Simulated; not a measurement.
## Energy of Ge along an even scaling of the cell

System: Ge (Fm-3m, 1 atom in the cell).
Method: DFT, PBEsol, plane waves (420 eV) with PAW, scalar-relativistic, no spin polarisation.

The 7 runs differ only in the geometry, by an even scaling of the cell at fixed fractional positions.

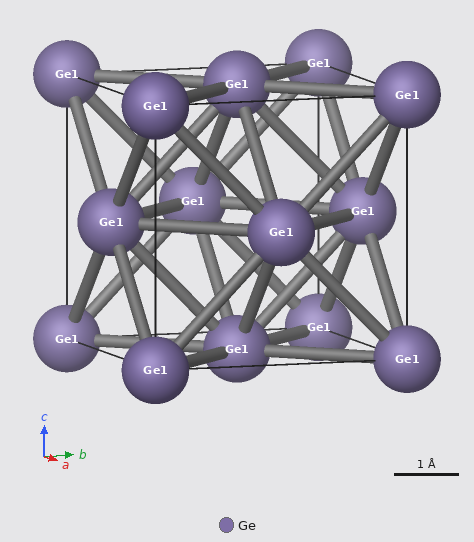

Figure 1. The structure of run 4 (ball-and-stick view of the cell 4 times as large as that of the calculation, set on its symmetry axes, seen slightly off an axis; atoms are numbered from 1 in the order of the input).

**Input of run 4**
```yaml
crystal:
  lattice:
    - [0.0, 2.0996933643, 2.0996933643]
    - [2.0996933643, 0.0, 2.0996933643]
    - [2.0996933643, 2.0996933643, 0.0]
  atoms:
    - { symbol: Ge, position: [0.0, 0.0, 0.0] }
hamiltonian:
  xc: pbesol
  pseudopotentials:
    kind: paw
    paw:
      Ge: "pseudopotentials/Ge.paw"
basis:
  ecutwfc: 420
  fft_grid_basis: typed
kpoints:
  mp_grid: { grid: [15, 15, 15], shift: [0, 0, 0] }
magnetization:
  spin_polarized: false
scf:
  occupations: { method: fermi_dirac, width: 0.1 }
  lower_state_search: "off"
output:
  stress: true
```

Lattice vectors (Å) and fractional positions of run 4:
```
   0.000000    2.099693    2.099693
   2.099693    0.000000    2.099693
   2.099693    2.099693    0.000000
Ge  0.000000  0.000000  0.000000
```

Run 2 differs from it as follows:
```diff
-    - [0.0, 2.0996933643, 2.0996933643]
-    - [2.0996933643, 0.0, 2.0996933643]
-    - [2.0996933643, 2.0996933643, 0.0]
+    - [0.0, 2.0421383046, 2.0421383046]
+    - [2.0421383046, 0.0, 2.0421383046]
+    - [2.0421383046, 2.0421383046, 0.0]
```

**Results, with one run withheld**

```csv
run,volume per atom (Å³),"free energy per atom, from the lowest run given (meV)",pressure (GPa)
1,16.292,82.00,12.71
2,17.033,?,?
3,17.773,9.26,3.69
4,18.514,0.00,0.43
5,19.254,4.38,−2.24
6,19.995,20.04,−4.46
7,20.736,44.96,−6.27
```

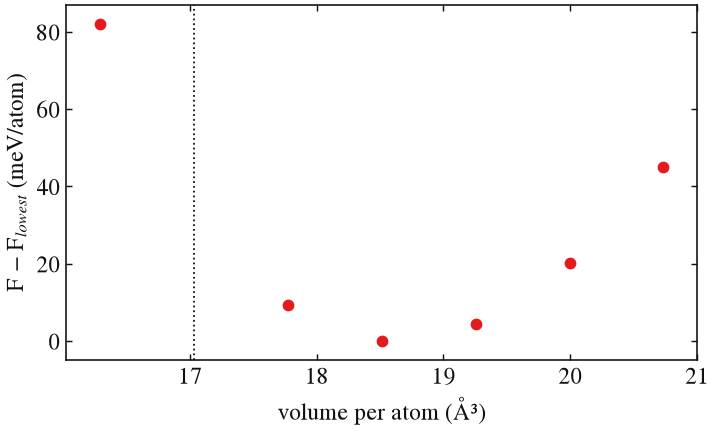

Figure 2. Free energy per atom of the runs given; the dotted line marks run 2.

What should run 2 give?

A cubic polynomial in V^(−2/3) (the Birch–Murnaghan form), fitted to the 6 runs given, misses them by at most 0.03 meV per atom. With x = V^(−2/3) − 0.14213 Å⁻², it reads F = −0.15428 − 188.28 x + 4.6616e+05 x² + 30510 x³ (meV per atom). At run 2 it gives 35.33 meV per atom, and the run itself gives 35.25. The slope of the fit gives a pressure −dF/dV of 7.71 GPa there, and the run prints 7.70 GPa. The fit has its minimum at 18.623 Å³ per atom, where V d²F/dV² gives 72.2 GPa: the bulk modulus at this level, since symmetry fixes the shape and the positions.

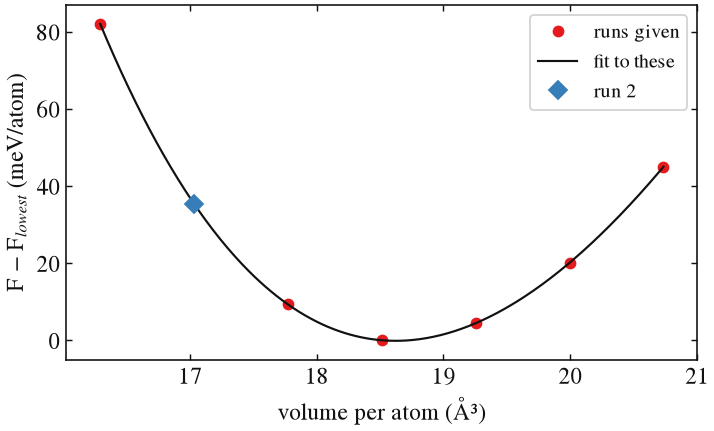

Figure 3. The fit and the withheld run.

**Output, shortened to warnings, some set-up lines, iterations and results (run 2)**
```
Warning: [file] the record states the generating functional pbe (its physics header spells it `PBE`), which answers neither for hamiltonian.xc's functional nor for the pbesol family's — results may be inconsistent (PPs are generated against a specific XC)
Basis set: ecut = 420 eV, 331 PW (Γ)
Symmetry: 48 space group operations
k-points: 120 of 3375
Initial density: superposition of atomic densities (neutral atoms: chi_scale 0, normalization atom), corrected by the library's trained network
[...]
SCF iter   1: F=—  HF=-4253.192683 eV  |F-HF|=—  |Δ(HF+E_count)|=         —  Δρ=1.86e-3  dr2=1.64e-4  ethr=1.77e-3  ⟨swp⟩=5.0  Hψ=7223  notcnv=0
SCF iter   2: F=—  HF=-4253.192429 eV  |F-HF|=—  |Δ(HF+E_count)|=   2.54e-4  Δρ=8.19e-4  dr2=2.89e-5  ethr=1.17e-6  ⟨swp⟩=2.2  Hψ=3083  notcnv=0
SCF iter   3: F=—  HF=-4253.192437 eV  |F-HF|=—  |Δ(HF+E_count)|=   7.34e-6  Δρ=1.07e-4  dr2=9.17e-7  ethr=2.07e-7  ⟨swp⟩=2.0  Hψ=1905  notcnv=0
SCF iter   4: F=—  HF=-4253.192438 eV  |F-HF|=—  |Δ(HF+E_count)|=   1.32e-6  Δρ=1.48e-4  dr2=1.66e-6  ethr=6.55e-9  ⟨swp⟩=2.0  Hψ=2147  notcnv=0
SCF iter   5: F=—  HF=-4253.192436 eV  |F-HF|=—  |Δ(HF+E_count)|=   1.87e-6  Δρ=4.07e-5  dr2=1.27e-7  ethr=6.55e-9  ⟨swp⟩=2.0  Hψ=2133  notcnv=0
SCF iter   6: F=-4253.192436 eV  HF=-4253.192436 eV  |F-HF|=3.64e-9  |Δ(HF+E_count)|=   1.65e-7  Δρ=4.14e-6  dr2=1.28e-9  ethr=7.14e-10  ⟨swp⟩=4.0  Hψ=4145  notcnv=0
SCF 1 converged in 6 iterations: F = -4253.192436 eV  dr2 = 1.28e-9
SCF converged after 6 iterations
Free energy (F): -4253.192436 eV
Harris-Foulkes:  -4253.192436 eV  (|F-HF|=3.64e-9)
Internal energy: -4253.176926 eV  (E = F + TS)
E sigma→0 (E₀):  -4253.184681 eV
Entropy (-TS):   -0.015510 eV (-15.510 meV/atom)
Fermi energy:    12.719890 eV
--- Per-component energies (eV) ---
  E_band       = -93.246238
  E_kinetic    = 111.943782
  E_local      = -2045.131498  (includes V_loc(G=0)·N_el)
  E_nonlocal   = 416.952336
  E_hartree    = 897.627815
  E_xc         = -75.965815
  E_vxc        = -65.891166  (∫ρ·V_xc dr)
  E_paw        = -1975.398331  (= ΣΔE_a)
  E_vpaw       = -306.377668  (= ΣTr[D̂ρ^β])
  E_aug_tail   = 0.000229  (compensation charges beyond the density's cutoff)
  E_ewald      = -1584.123380
  E_core_change = 0.917936  (= ΣΔE_core)
  E_smearing   = -0.015510  (= −TS)
  E_closure    = 0.000000  (closes the sum)
  Σ components = -4253.192436   (vs F -4253.192436, Δ=0.00e0)
--- Stress (GPa, compression-positive) ---
        7.702405       0.000000       0.000000
        0.000000       7.702405       0.000000
        0.000000       0.000000       7.702405
  P = ⅓ Tr σ = 7.7024 GPa (77.024 kbar)
```

Warnings of the run: the PAW datasets were made with another functional.

Cost: 7 timed runs behind this (PBEsol equation of state) took 0.75 to 0.95 s of wall time each (median 0.89 s), on 2 threads of Arm Neoverse V2. The hosts were shared with other jobs. The program was a development build.
